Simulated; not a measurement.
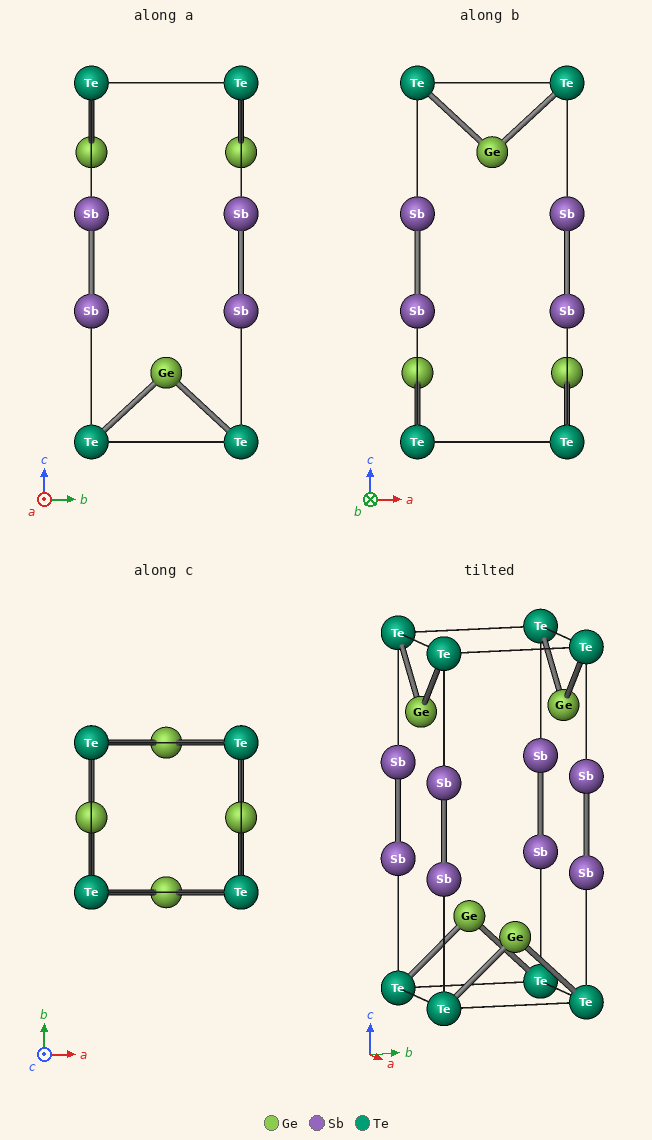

This ball-and-stick model is shown along the a axis, along the b axis, along the c axis and slightly off an axis. The outline marks the conventional unit cell.

Lattice parameters: a = 4.236 Å, b = 4.236 Å, c = 10.165 Å, α = 90.00°, β = 90.00°, γ = 90.00°.

> Give the structure in the form of a table of Wyckoff sites, with free fractional coordinates to two decimals.

Space group P-4m2 (No. 115).
| atom | site | x | y | z |
| --- | --- | --- | --- | --- |
| Ge | 2g | 0.50 | 0.00 | 0.81 |
| Sb | 2e | 0.00 | 0.00 | 0.36 |
| Te | 1a | 0.00 | 0.00 | 0.00 |

The initial geometry was a random cell made by a generator, so it need not be a real form of the compound. Earlier steps of the study, as a rule a relaxation of our own, may have changed the cell and positions, so they can lie some per cent off the listed ones. It was set up as input for a calculation with the program.

The PBE cell relaxation behind this (5 atoms in its input) was stopped at its time limit after 19 min of wall time on one thread of AMD EPYC (Zen 3), with a peak memory of 0.68 GiB. The host was shared with other jobs. The program was a development build.
